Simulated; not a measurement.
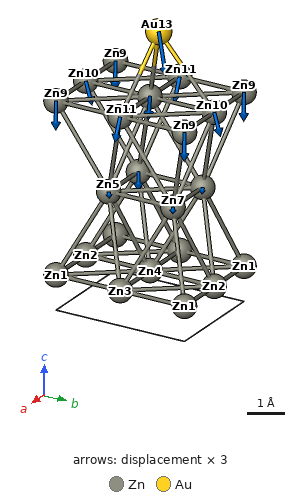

This is a constrained relaxation of a slab of composition Zn₁₂Au. The starting structure is drawn; blue arrows show the displacements, 3 times their true length.

Style: ball-and-stick. Shown: the cell of the calculation, outlined in the plane, without the vacuum, slightly off an axis.

It is Au on Zn(0001), set down by a guess. The run was meant to prepare an end point of a later path (adatom hop) calculation, from a guessed geometry; whether the relaxed structure still is that end point isn't judged here. 4 atoms are held fixed.

Computed with DFT PBE-D3(BJ), scalar-relativistic, plane waves, PAW.

The input:
```yaml
crystal:
  lattice:
    - [5.32, 0.0, 0.0]
    - [2.66, 4.607255, 0.0]
    - [0.0, 0.0, 16.93696]
  atoms:
    - { symbol: Zn, position: [0.0, 0.0, 0.0590425] }
    - { symbol: Zn, position: [0.5, 0.0, 0.0590425] }
    - { symbol: Zn, position: [0.0, 0.5, 0.0590425] }
    - { symbol: Zn, position: [0.5, 0.5, 0.0590425] }
    - { symbol: Zn, position: [-0.1666667, 0.3333333, 0.2047876] }
    - { symbol: Zn, position: [0.3333333, 0.3333333, 0.2047876] }
    - { symbol: Zn, position: [-0.1666667, 0.8333333, 0.2047876] }
    - { symbol: Zn, position: [0.3333333, 0.8333333, 0.2047876] }
    - { symbol: Zn, position: [0.0, 0.0, 0.3505328] }
    - { symbol: Zn, position: [0.5, 0.0, 0.3505328] }
    - { symbol: Zn, position: [0.0, 0.5, 0.3505328] }
    - { symbol: Zn, position: [0.5, 0.5, 0.3505328] }
    - { symbol: Au, position: [0.6785867, 0.6509222, 0.4792454] }
basis:
  ecutwfc: 420.0
kpoints:
  mp_grid: { grid: [5, 5, 1] }
hamiltonian:
  xc: pbe
  dispersion: d3bj
scf:
  occupations: { method: gaussian, width: 0.1 }
  lower_state_search: "off"
relax:
  f_tol: 0.03
  max_steps: 60
  adjacent_minimum: "off"
  constraints: [{ sites: [0, 1, 2, 3] }]
```

Run as
```bash
dft run input.yaml --threads 4 --pin off --max-ram 10240MiB --backend cpu --events-out ev --progress --plain --runs-dir out
```

Q: Atoms of which element are displaced furthest, and by how much?

A: Gold: up to 0.43 Å, against 0.29 Å for zinc.

Q: Describe the change and its energy.

A: Au13 moves most: 0.43 Å at 9° to the normal (−c side). By element the largest moves are Au 0.43 Å, Zn 0.29 Å. The cell doesn't change. Among the contacts that change: Zn5–Zn9 2.907 → 2.732 Å, Zn2–Zn6 2.907 → 2.745 Å, Zn3–Zn6 2.907 → 2.746 Å, Zn10–Au13 2.709 → 2.557 Å. Bond angles that change, for instance: Zn10–Au13–Zn12 59.4° → 65.7°, Zn10–Au13–Zn11 59.7° → 65.7°. After 3 accepted moves (4 points after the start) the energy has fallen by 0.222 eV per cell of the calculation. Largest force component left free by the constraints: 0.7 eV/Å at the start, 0.019 eV/Å at the end. 1 step only repeated the SCF at the same geometry. Cost: 26 s on 4 threads of Intel(R) Xeon(R) 6975P-C (Granite Rapids), with other jobs on the host, peak memory 1.3 GiB.

Limits of the set-up: the periodic images lie only 5.3 Å apart, so the values are limited by the cell's size.
